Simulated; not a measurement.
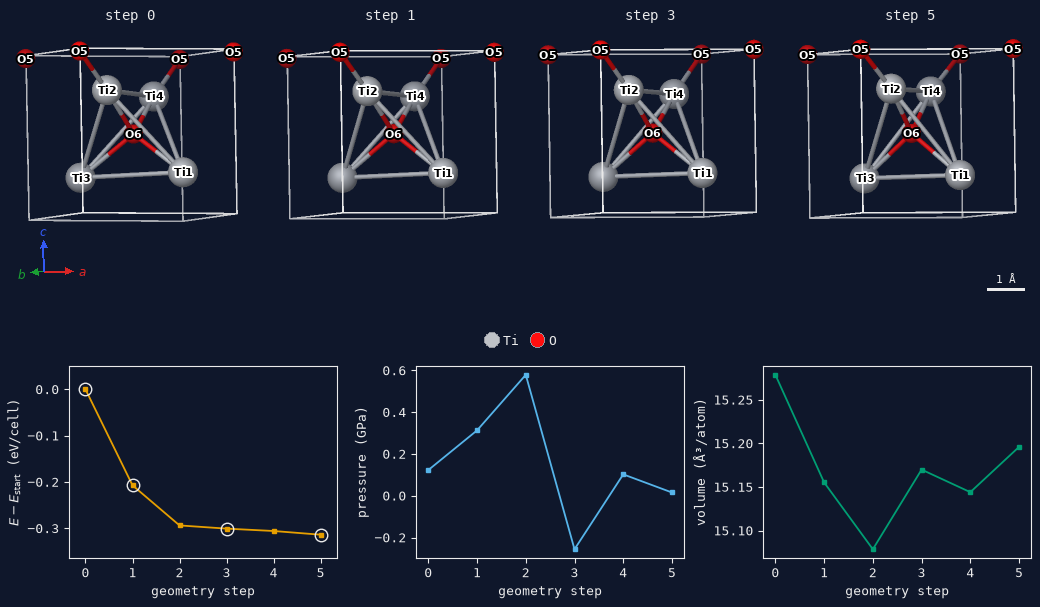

Frames of a relaxation of a crystal of Ti2O (built on the cuprite_224 type) (coarse preliminary run), marked on the history of the run. The picture is a ball-and-stick view of the cell of the calculation, reduced to other axes, seen from a free direction. Lengths and directions refer to the drawn axes.

These are results of DFT PBE, scalar-relativistic, plane waves, PAW, not measurements. (plane-wave cutoff 420 eV; k-point mesh 6 × 6 × 6; occupations gaussian; smearing width 0.1 eV; collinear spin; cell and atoms relaxed; force threshold 0.015 eV/Å; at most 120 steps)

Describe the path.

The run was cut off at its time limit before it had confirmed the relaxation, so the last structure need not be the relaxed one. The largest moves relative to the cell, 0.14 Å, are those of Ti2 and Ti3. Ti3 goes along [3 1 −2]. Largest moves by element: Ti 0.14 Å, O 0.09 Å. Cell: a 4.486 → 4.459 Å (−0.6 %), b 4.494 → 4.523 Å (+0.6 %), c 4.550 → 4.521 Å (−0.7 %), α 91.7° → 90.1°, β 91.1° → 90.1°, γ 91.0° → 90.1°. Volume −0.5 %. Near-neighbour distances that change, for instance: Ti3–Ti4 3.189 → 2.901 Å, Ti2–Ti4 3.160 → 2.915 Å, Ti2–Ti3 3.238 → 3.017 Å, Ti1–Ti2 3.240 → 3.448 Å. Among the angles between lasting bonds that change: Ti2–O6–Ti3 109.0° → 119.7°, Ti1–O5–Ti3 104.2° → 114.2°, Ti2–O5–Ti3 108.0° → 101.1°. The space group stays P1 (No. 1). After 5 geometry steps the energy has fallen by 0.314 eV per cell of the calculation. Largest force component: 1.7 eV/Å at the start, 0.018 eV/Å at the end. Pressure: 0.12 GPa at the start and 0.02 GPa at the end. The run took 11 min on 1 thread of Arm Neoverse V2 (shared host), peak memory 0.74 GiB. From step 0 to 1: Ti2 moves most (0.04 Å), volume −0.8 %, energy −0.207 eV per cell of the calculation. From step 1 to 3: O atoms move most (0.05 Å), energy −93.4 meV per cell of the calculation. From step 3 to 5: Ti4 moves most (0.10 Å), volume +0.2 %, energy −13.1 meV per cell of the calculation.

```json
{"step": "0", "E − E(0), meV/atom": "0.00", "largest force component, eV/Å": "1.6871", "pressure, GPa": "0.12", "volume, Å³/atom": "15.279"}
{"step": "1", "E − E(0), meV/atom": "-34.53", "largest force component, eV/Å": "0.9768", "pressure, GPa": "0.31", "volume, Å³/atom": "15.155"}
{"step": "2", "E − E(0), meV/atom": "-48.95", "largest force component, eV/Å": "0.2345", "pressure, GPa": "0.58", "volume, Å³/atom": "15.079"}
{"step": "3", "E − E(0), meV/atom": "-50.10", "largest force component, eV/Å": "0.0751", "pressure, GPa": "-0.26", "volume, Å³/atom": "15.170"}
{"step": "4", "E − E(0), meV/atom": "-50.95", "largest force component, eV/Å": "0.0778", "pressure, GPa": "0.10", "volume, Å³/atom": "15.144"}
{"step": "5", "E − E(0), meV/atom": "-52.29", "largest force component, eV/Å": "0.0180", "pressure, GPa": "0.02", "volume, Å³/atom": "15.196"}
```
